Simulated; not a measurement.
Single-point calculation, with input and output: YbSi₂ (part 1 of 2)

YbSi₂ (24 atoms in the cell), computed with DFT r2SCAN, scalar-relativistic, plane waves, PAW, no spin polarisation.

The structure was built on a prototype by a generator; it need not be a known phase. It belongs to a series of runs on one base structure; here: the perfect crystal in a cell of 24 atoms. Figures and captions count atoms from 1; the log counts them from 0 in places.

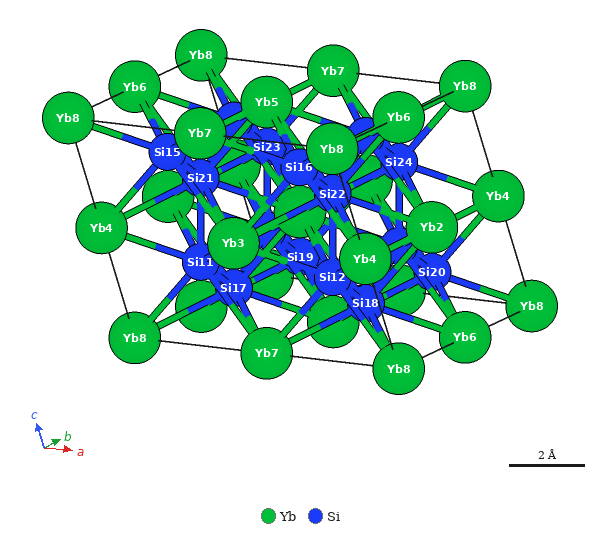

Figure 1. The structure as given in the input (ball-and-stick view of the cell of the calculation, seen slightly off an axis; atoms are numbered from 1 in the order of the input). An atom can appear more than once, as a periodic image. Near neighbours in the periodic cell (some may lie outside the picture): Yb has 12 Si at 3.04 Å; Si has 3 Si at 2.31 Å and 6 Yb at 3.04 Å.

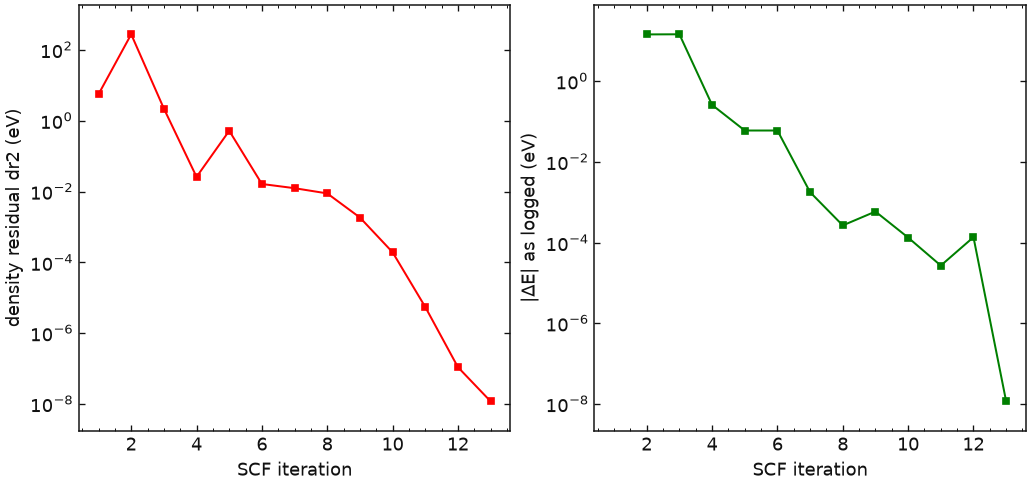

Figure 2. Convergence of the self-consistent field: density residual dr2 and size of the energy change against the SCF iteration. The residual falls unevenly and jumps up by a factor of two or more 2 times on the way down.

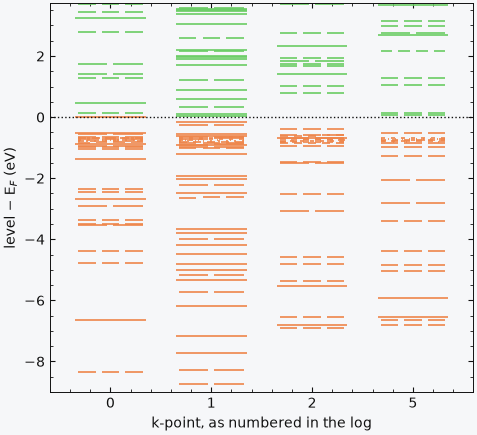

Figure 3. Kohn–Sham levels near the Fermi level (dotted) at the few k-points that the log prints; levels within 0.02 eV of each other stand side by side. The system is metallic on the full mesh.

These pictures come from the run below.

### Input
```yaml
crystal:
  lattice:
    - [0.0, 0.0, -7.9100911134]
    - [-8.0097310277, 0.0, 0.0]
    - [4.0048655139, 6.9366305475, 0.0]
  atoms:
    - { symbol: Yb, position: [0.5, 0.5, 0.5] }
    - { symbol: Yb, position: [0.0, 0.5, 0.5] }
    - { symbol: Yb, position: [0.5, 0.0, 0.5] }
    - { symbol: Yb, position: [0.0, 0.0, 0.5] }
    - { symbol: Yb, position: [0.5, 0.5, 0.0] }
    - { symbol: Yb, position: [0.0, 0.5, 0.0] }
    - { symbol: Yb, position: [0.5, 0.0, 0.0] }
    - { symbol: Yb, position: [0.0, 0.0, 0.0] }
    - { symbol: Si, position: [0.25, 0.6666666667, 0.3333333333] }
    - { symbol: Si, position: [0.75, 0.6666666667, 0.3333333333] }
    - { symbol: Si, position: [0.25, 0.1666666667, 0.3333333333] }
    - { symbol: Si, position: [0.75, 0.1666666667, 0.3333333333] }
    - { symbol: Si, position: [0.25, 0.6666666667, 0.8333333333] }
    - { symbol: Si, position: [0.75, 0.6666666667, 0.8333333333] }
    - { symbol: Si, position: [0.25, 0.1666666667, 0.8333333333] }
    - { symbol: Si, position: [0.75, 0.1666666667, 0.8333333333] }
    - { symbol: Si, position: [0.25, 0.3333333333, 0.1666666667] }
    - { symbol: Si, position: [0.75, 0.3333333333, 0.1666666667] }
    - { symbol: Si, position: [0.25, 0.8333333333, 0.1666666667] }
    - { symbol: Si, position: [0.75, 0.8333333333, 0.1666666667] }
    - { symbol: Si, position: [0.25, 0.3333333333, 0.6666666667] }
    - { symbol: Si, position: [0.75, 0.3333333333, 0.6666666667] }
    - { symbol: Si, position: [0.25, 0.8333333333, 0.6666666667] }
    - { symbol: Si, position: [0.75, 0.8333333333, 0.6666666667] }
basis:
  ecutwfc: 500
  xc_grid: 3
kpoints:
  mp_grid: { grid: [3, 3, 3], shift: [0.0, 0.0, 0.0] }
hamiltonian:
  xc: r2scan
scf:
  occupations: { method: gaussian, width: 0.05 }
output:
  forces: true
  stress: true
  eigenvalues: true
```

Run as:
```bash
dft run input.yaml --threads 8 --pin off --max-ram 14336MiB --backend cpu --events-out ev --progress --plain --runs-dir out
```

### The program's output
```
Engine: dft, x86_64-unknown-linux-gnu
Pseudopotentials: kind: paw
Pseudopotential: Yb, paw, valence charge 24, recommended cutoff 500 eV (meta_gga), Yb.paw
Pseudopotential: Si, paw, valence charge 4, recommended cutoff 500 eV (meta_gga), Si.paw
Functional definition: r2SCAN
  parameter k0 = 0.174
  parameter k1 = 0.065
  parameter a1 = 4.9479
  exchange = r2scan_x(k0 = k0, k1 = k1, a1 = a1)
  correlation = r2scan_c
Crystal: 24 atoms, lattice volume = 439.489 Å³
Basis set: ecut = 500 eV, 11195 PW (Γ), exchange–correlation on 180×180×180 points (27 copies of the dense FFT grid, shifted against one another)
Bands: 154, of which v1, the nominal top of the filled ones, is band 128 counted from 1 (127 counted from 0)
Symmetry: 192 space group operations
Space group: P6/mmm (ITA 191), of the structure as read, at distance tolerance 7.6e-5 Å
k-points: 6 of 27
Non-local potential: Yb, projectors of the file, l = 0: 3, l = 1: 2, l = 2: 2, l = 3: 3
Non-local potential: Si, projectors of the file, l = 0: 2, l = 1: 2, l = 2: 2
PAW form: soft (Blöchl's): semilocal exchange-correlation on the pseudo side does not see the compensation charge
PAW frozen core: Yb, regenerated for the run's functional (the file was generated under x = pbe(κ = 0.804, μ = 0.2195149727645171), c = pbe(β = 0.06672455060314922))
PAW frozen core: Si, regenerated for the run's functional (the file was generated under x = pbe(κ = 0.804, μ = 0.2195149727645171), c = pbe(β = 0.06672455060314922))
PAW one-centre angular grid: Yb, 2702 points (default); XC on 160 Gauss nodes
PAW one-centre angular grid: Si, 302 points (default); XC on 160 Gauss nodes
Initial density: superposition of atomic densities (neutral atoms: chi_scale 0, normalization atom), corrected by the library's trained network
Initial wavefunctions: pseudopotential atomic-orbital guess
Functional: x = r2scan, c = r2scan; τ floored in thin density (d = 2e-4 eV/Å³)
SCF iter   1: F=—  HF=-120684.788283 eV  |F-HF|=—  |Δ(HF+E_count)|=         —  Δρ=3.55e-2  dr2=5.60e0  dr2_τ=2.21e-1  ethr=1.77e-3  ⟨swp⟩=6.8  Hψ=3984  notcnv=0  defer=19
preconditioner: auto → Resta (q_TF=auto, 2.493 Å⁻¹)  ε∞=9.0  [insulator: Δε(μ)=0.082 eV  Ē_g=9.680 eV  σ=0.050 eV  W_gap=0.56  n_scr=108 (ndim 8)  ℏωp=27.4 eV  f_vac=0.000  D(μ)=11.04/eV (n_scr^D=70)  ε∞_Penn≈9.0]
SCF iter   2: F=—  HF=-120699.191278 eV  |F-HF|=—  |Δ(HF+E_count)|=    1.44e1  Δρ=2.59e-1  dr2=2.76e2  dr2_τ=2.27e-1  ethr=1.77e-3  ⟨swp⟩=4.3  Hψ=2543  notcnv=0  defer=98  recentre
preconditioner: auto → Kerker (q_TF=auto, 2.493 Å⁻¹)  [metal: Δε(μ)=0.025 eV  Ē_g=8.851 eV  σ=0.050 eV  W_gap=0.26  n_scr=108 (ndim 8)  ℏωp=27.4 eV  f_vac=0.000  D(μ)=60.11/eV (n_scr^D=900)]
SCF iter   3: F=—  HF=-120684.721216 eV  |F-HF|=—  |Δ(HF+E_count)|=    1.45e1  Δρ=2.25e-2  dr2=2.20e0  dr2_τ=4.73e-3  ethr=1.77e-3  ⟨swp⟩=3.2  Hψ=2067  notcnv=0  defer=85
SCF iter   4: F=—  HF=-120684.463167 eV  |F-HF|=—  |Δ(HF+E_count)|=   2.58e-1  Δρ=3.40e-3  dr2=2.59e-2  dr2_τ=3.04e-3  ethr=8.59e-4  ⟨swp⟩=2.0  Hψ=1389  notcnv=0  defer=69
automatic band count: iteration 4 solves 149 bands in place of 154: the levels show a gap, and the empty bands left out lie too high to hold charge; the band table lists the bands solved (type scf.n_extra_bands for more)
SCF iter   5: F=—  HF=-120684.522946 eV  |F-HF|=—  |Δ(HF+E_count)|=   5.98e-2  Δρ=1.13e-2  dr2=5.19e-1  dr2_τ=1.43e-3  ethr=1.01e-5  ⟨swp⟩=2.8  Hψ=1678  notcnv=0  defer=69
SCF iter   6: F=—  HF=-120684.463168 eV  |F-HF|=—  |Δ(HF+E_count)|=   5.98e-2  Δρ=2.21e-3  dr2=1.63e-2  dr2_τ=1.08e-4  ethr=1.01e-5  ⟨swp⟩=2.2  Hψ=1856  notcnv=0  defer=69
SCF iter   7: F=—  HF=-120684.461402 eV  |F-HF|=—  |Δ(HF+E_count)|=   1.77e-3  Δρ=1.56e-3  dr2=1.24e-2  dr2_τ=1.50e-5  ethr=6.37e-6  ⟨swp⟩=4.2  Hψ=2033  notcnv=0  defer=93
automatic band count: iteration 7 solves 154 bands in place of 149: the levels no longer show a gap clear of their residuals, so the SCF keeps every band
SCF iter   8: F=—  HF=-120684.461136 eV  |F-HF|=—  |Δ(HF+E_count)|=   2.66e-4  Δρ=1.38e-3  dr2=8.83e-3  dr2_τ=6.96e-6  ethr=4.85e-6  ⟨swp⟩=1.3  Hψ=1079  notcnv=0  defer=88
SCF iter   9: F=—  HF=-120684.460549 eV  |F-HF|=—  |Δ(HF+E_count)|=   5.87e-4  Δρ=6.29e-4  dr2=1.84e-3  dr2_τ=2.69e-6  ethr=3.45e-6  ⟨swp⟩=1.0  Hψ=831  notcnv=0  defer=88
SCF iter  10: F=—  HF=-120684.460416 eV  |F-HF|=—  |Δ(HF+E_count)|=   1.33e-4  Δρ=2.22e-4  dr2=1.92e-4  dr2_τ=1.26e-7  ethr=7.19e-7  ⟨swp⟩=1.3  Hψ=835  notcnv=0  defer=88
SCF iter  11: F=—  HF=-120684.460389 eV  |F-HF|=—  |Δ(HF+E_count)|=   2.69e-5  Δρ=3.58e-5  dr2=5.47e-6  dr2_τ=2.99e-8  ethr=7.52e-8  ⟨swp⟩=2.0  Hψ=1152  notcnv=0  defer=88
SCF iter  12: F=—  HF=-120684.460525 eV  |F-HF|=—  |Δ(HF+E_count)|=   1.36e-4  Δρ=3.98e-6  dr2=1.09e-7  dr2_τ=1.37e-9  ethr=2.14e-9  ⟨swp⟩=2.0  Hψ=1200  notcnv=0  defer=88
SCF iter  13: F=-120684.460525 eV  HF=-120684.460525 eV  |F-HF|=6.59e-9  |Δ(HF+E_count)|=   1.16e-8  Δρ=1.06e-6  dr2=1.18e-8  dr2_τ=1.84e-10  ethr=3.91e-11  ⟨swp⟩=13.2  Hψ=4790  notcnv=0
SCF 1 converged in 13 iterations: F = -120684.460525 eV  dr2 = 1.18e-8
  greatest PAW one-centre occupation: 0.997 electrons in one spin orbital (limit 2), on the Yb atom at site 7 (counted from 0), in its partial waves of l = 0
SCF converged after 13 iterations
Free energy (F): -120684.460525 eV
Harris-Foulkes:  -120684.460525 eV  (|F-HF|=6.59e-9)
Internal energy: -120684.441540 eV  (E = F + TS)
E sigma→0 (E₀):  -120684.451032 eV
Entropy (-TS):   -0.018985 eV (-0.791 meV/atom)
Fermi energy:    12.777228 eV
--- Per-component energies (eV) ---
  E_band       = 682.169537
  E_kinetic    = 3580.770340
  E_local      = -51913.172062  (includes V_loc(G=0)·N_el)
  E_nonlocal   = 4647.272130
  E_hartree    = 22948.468744
  E_xc         = -2153.975902
  E_vxc        = -2691.853505  (∫ρ·V_xc dr)
  E_paw        = -67160.422771  (= ΣΔE_a)
  E_vpaw       = 1015.342633  (= ΣTr[D̂ρ^β])
  E_aug_tail   = 0.000078  (compensation charges beyond the density's cutoff)
  E_vtau       = 146.884743  (kinetic-family band-sum trace: ∫τ·v_τ [+ j·A + Jᵃ·Aᵃ] dr)
  E_ewald      = -30638.952818
  E_core_change = 5.570723  (= ΣΔE_core)
  E_smearing   = -0.018985  (= −TS)
  E_closure    = -0.000000  (closes the sum)
  Σ components = -120684.460525   (vs F -120684.460525, Δ=0.00e0)
```

Time and hardware: the r2SCAN single point behind this (24 atoms in its input) needed 3.6 s of wall time on 8 threads of AMD EPYC 9R45 (Zen 5), with a peak memory of 3 GiB. The host was shared, and the program was a development build.
